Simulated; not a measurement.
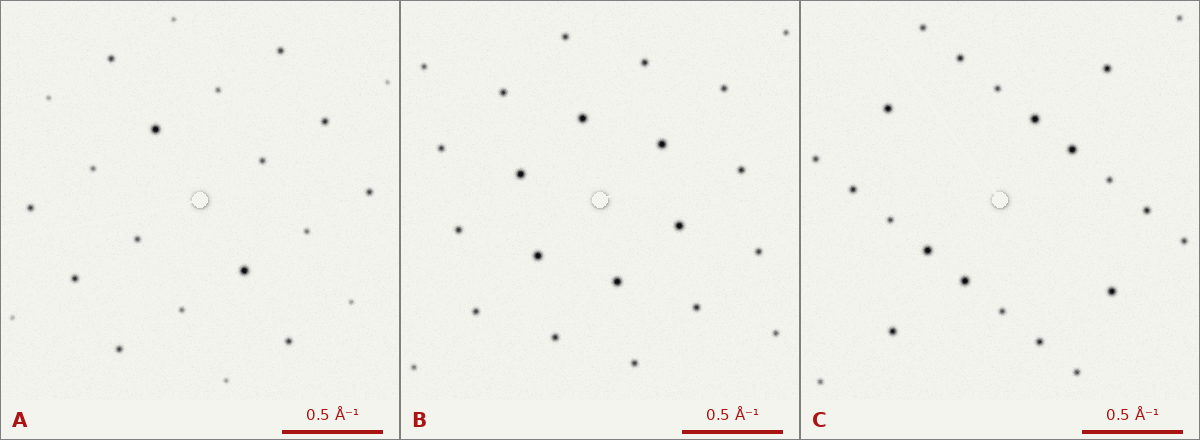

Simulated selected-area electron diffraction patterns (120 kV, kinematic approximation, thin crystal, B = 0.5 Å² for all atoms).

All three come from Ge, space group P6/mmm (No. 191), a = 4.79 Å, c = 2.71 Å (hexagonal axes). Structure: the geometry relaxed with DFT, LDA (PW92), plane waves (420 eV) with PAW, scalar-relativistic; the starting structure was generated, so it need not be a known form of this composition.

```csv
atom,site,symmetry,x,y,z
Ge,1a,6/mmm,0.0000,0.0000,0.0000
Ge,2d,-6m2,0.3333,0.6667,0.5000
```

Assign the zone axes [001], [101], [210] to A, B and C.

A is [210]: rectangular net of 0 0 1 at d = 2.71 Å and 1 -2 0 at d = 2.40 Å, at 90.0°. B is [001]: hexagonal net of 2 -1 0 at d = 2.40 Å and 1 1 0 at d = 2.40 Å, at 60.0°. C is [101]: centred rectangular net of 0 1 0 (itself too weak to see) at d = 4.15 Å and 1 0 -1 at d = 2.27 Å, at 74.1°.

Time and hardware: the run behind this (3 atoms in its input) needed 15 s of wall time on 2 threads of Arm Neoverse V1. The host was shared, and the program was a development build.
